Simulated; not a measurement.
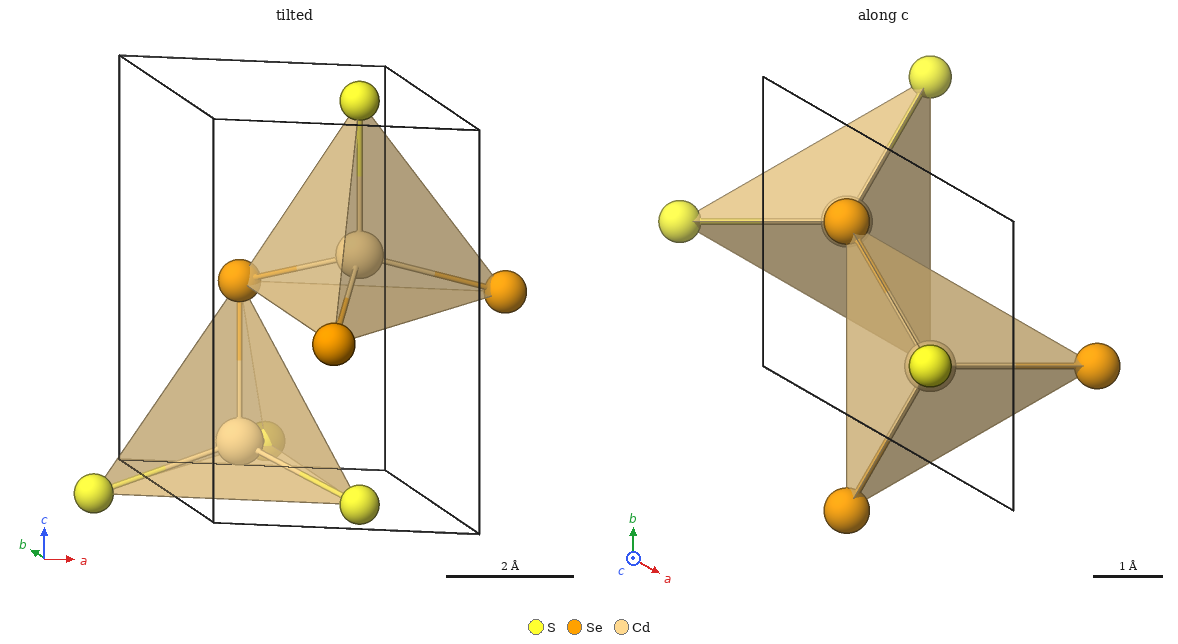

A polyhedral rendering, viewed slightly off an axis and along the c axis. The conventional unit cell is drawn as a box. Some neighbours outside the box are added.

Cd2SeS, space group P3m1 (No. 156), a = 4.251 Å, b = 4.251 Å, c = 6.581 Å, α = 90.00°, β = 90.00°, γ = 120.00°. Origin of the cell: a structure type filled with these elements by a generator (whether the compound takes this form wasn't checked). The cell was then strained or its atoms displaced on purpose. The program was used for an electronic-structure calculation on it.

This one geometry was computed with an electronic-structure code (DFT, plane waves, PAW) at three levels of theory: PBE, HSE06 and r2SCAN. It was relaxed with r2SCAN and then strained.

How does the band gap change with the level of theory?

Answer. PBE: a gap of 0.94 eV, direct; r2SCAN: a gap of 1.42 eV, direct; HSE06: a gap of 1.91 eV, direct.

Collect the results in a table.

Answer.
| level | cutoff (eV) | k-mesh of the run's cell | gap (eV) | pressure (GPa) |
| --- | --- | --- | --- | --- |
| PBE | 420 | 12×12×4 | 0.94 | 4.5 |
| HSE06 | 420 | 6×6×4 | 1.91 | 3.3 |
| r2SCAN | 500 | 12×12×4 | 1.42 | 3.1 |

Gaps are taken on the k-mesh, the band path or extra points of each run.

Wall times with 4 atoms in the input: PBE single point, 7.1 s; r2SCAN single point, 16 s; HSE06 single point, 2.1 min. They ran on 4 threads (processor not recorded). This isn't a like-for-like benchmark. The program was a development build.
